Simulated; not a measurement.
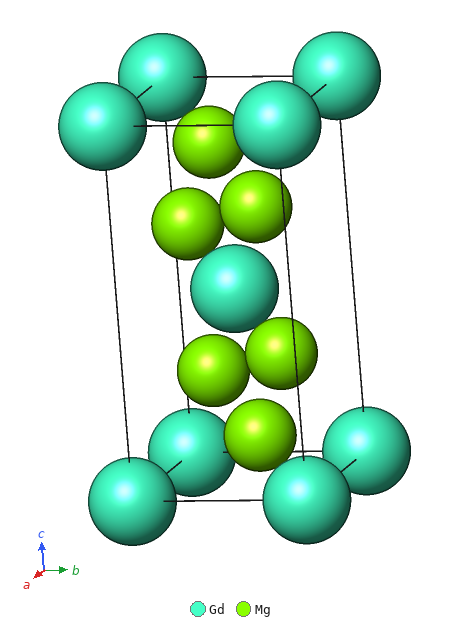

A spheres-only rendering, viewed slightly off an axis. The wireframe shows the unit cell.

GdMg$_{3}$, a = 5.206 Å, b = 5.206 Å, c = 8.995 Å, α = 73.18°, β = 73.18°, γ = 60.00°. Strictly the space group is R-3m (No. 166, within 0.01 Å). It is a distorted form of a face-centred cubic structure, space group Fm-3m (No. 225) within 0.25 Å: D0₃ (BiF₃ or Fe₃Al type). Provenance: a structure type known for this compound. Earlier steps of the study may have refined or changed the cell and positions. It was run through an electronic-structure code as a DFT input.

This one geometry was computed with an electronic-structure code (DFT, plane waves, PAW) at four levels of theory: PBEsol, PBE, LDA and r2SCAN.

Which level gives the highest pressure at this volume, and what does that say about its equilibrium volume?

Highest: PBE (0.0 GPa) and r2SCAN (-0.4 GPa), which points to the largest equilibrium volume. Lowest, with the smallest volume: LDA (-2.9 GPa). Levels within 0.5 GPa of each other can't be told apart.

How does the band gap change with the level of theory?

All levels give a metal.

Collect the results in a table.

| level | cutoff (eV) | k-mesh of the run's cell | gap (eV) | pressure (GPa) | absolute moment (μB/atom) |
| --- | --- | --- | --- | --- | --- |
| PBEsol | 420 | 8×8×4 | metal | -1.2 | 1.90 |
| PBE | 420 | 8×8×4 | metal | 0.0 | 1.91 |
| LDA | 420 | 8×8×4 | metal | -2.9 | 1.86 |
| r2SCAN | 500 | 8×8×4 | metal | -0.4 | 2.11 |

Gaps are taken on the k-mesh or band path of each run.

Time and hardware: 4 timed runs behind this (inputs of 8 atoms) took 28 s to 3.1 min of wall time each, on 2 threads of Arm Neoverse V2. For example: PBEsol single point, 28 s; LDA single point, 31 s; r2SCAN single point, 1.7 min. Launch command: `dft run input.yaml --threads 2 --pin off --max-ram 2662MiB --backend cpu --events-out ev --progress --plain --runs-dir out`. The times give a sense of scale, and aren't a controlled comparison. The hosts were shared, and the program was a development build.
